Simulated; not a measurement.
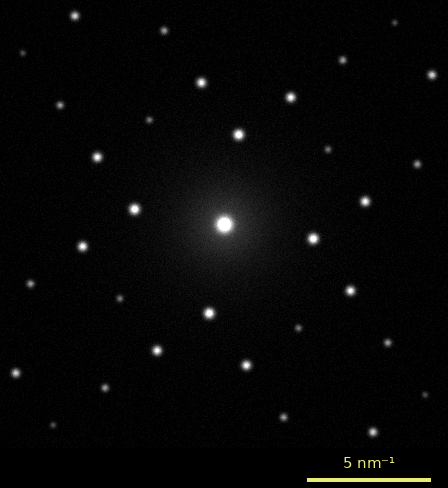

Computed electron diffraction pattern, 300 kV, single scattering only, B = 0.3 Å².

**Read the repeat vectors of the pattern off the scale bar.**

The spots form a square net with both shortest vectors at d = 3.82 Å, 90.0° apart.

**What is the point symmetry of the pattern, intensities included?**

4mm. A fourfold pattern needs a tetragonal or cubic crystal seen along a 4 or -4 axis.

**What was simulated?**

This cannot be fixed from one zone alone; the pattern is [001] of Se, space group P4_12_12 (No. 92), a = 3.818 Å, c = 6.593 Å. The net vectors are 0 1 0 (itself extinct) and -1 0 0 (itself extinct). Structure: the geometry relaxed with DFT PBE, scalar-relativistic, plane waves, PAW; the starting structure was generated, so it need not be a known form of this composition.

Timing: the PBE cell relaxation behind this (4 atoms in its input) took 2.1 min on one thread (processor not recorded). The program was a development build.
